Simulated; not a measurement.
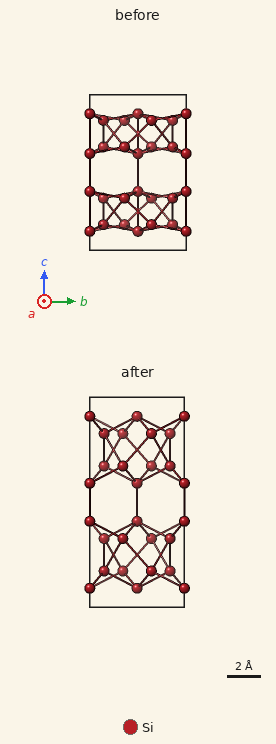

The structure of a crystal of Si (a generated structure, set up in I4/mcm) (coarse preliminary run) before (top) and after (bottom) a relaxation, at one scale.

Style: ball-and-stick. Shown: the conventional cell (2 times the calculation's cell), along the a axis. Lengths and directions refer to the drawn axes.

Theory: DFT PBE, scalar-relativistic, plane waves, PAW. Settings: plane-wave cutoff 420 eV; k-point mesh 4 × 4 × 4; occupations gaussian; smearing width 0.1 eV; no spin polarisation; cell and atoms relaxed; force threshold 0.04 eV/Å; at most 70 steps.

Q: Summarise the run.

A: After 11 accepted moves (14 points after the start) the energy has fallen by 447 meV per atom. The largest force component goes from 2.5 to 0.0058 eV/Å. The pressure goes from 30.88 to 0.00 GPa. The line search rejected the trial step at point 9 of the run, counted from 0. The SCF was repeated twice at an unchanged geometry on a basis and grid sized afresh for the cell, which shifted the energy by 12.8 meV per atom at most. The largest moves relative to the cell, 0.40 Å, are those of Si atoms. Cell: a = b 5.933 → 5.824 Å (−1.8 %), c 9.581 → 12.938 Å (+35.0 %). Volume +30.1 %. Some distances before and after: Si–Si 2.455 → 4.124 Å, Si–Si 3.069 → 3.778 Å, Si–Si 2.330 → 2.665 Å, Si–Si 2.354 → 2.491 Å. Near contacts open: Si–Si (2.46 → 4.12 Å). Bond angles that change, for instance: Si–Si–Si 159.6° → 128.7°, Si–Si–Si 79.7° → 97.3°, Si–Si–Si 100.2° → 115.6°. The space group stays I4/mcm (No. 140).

The PBE cell relaxation behind this (12 atoms in its input) took 97 s on one thread of Arm Neoverse V1, with a peak memory of 0.48 GiB. The command was `dft run input.yaml --threads 1 --pin off --max-ram 2560MiB --backend cpu --events-out ev --progress --plain --runs-dir out`. The host was shared, and the program was a development build.
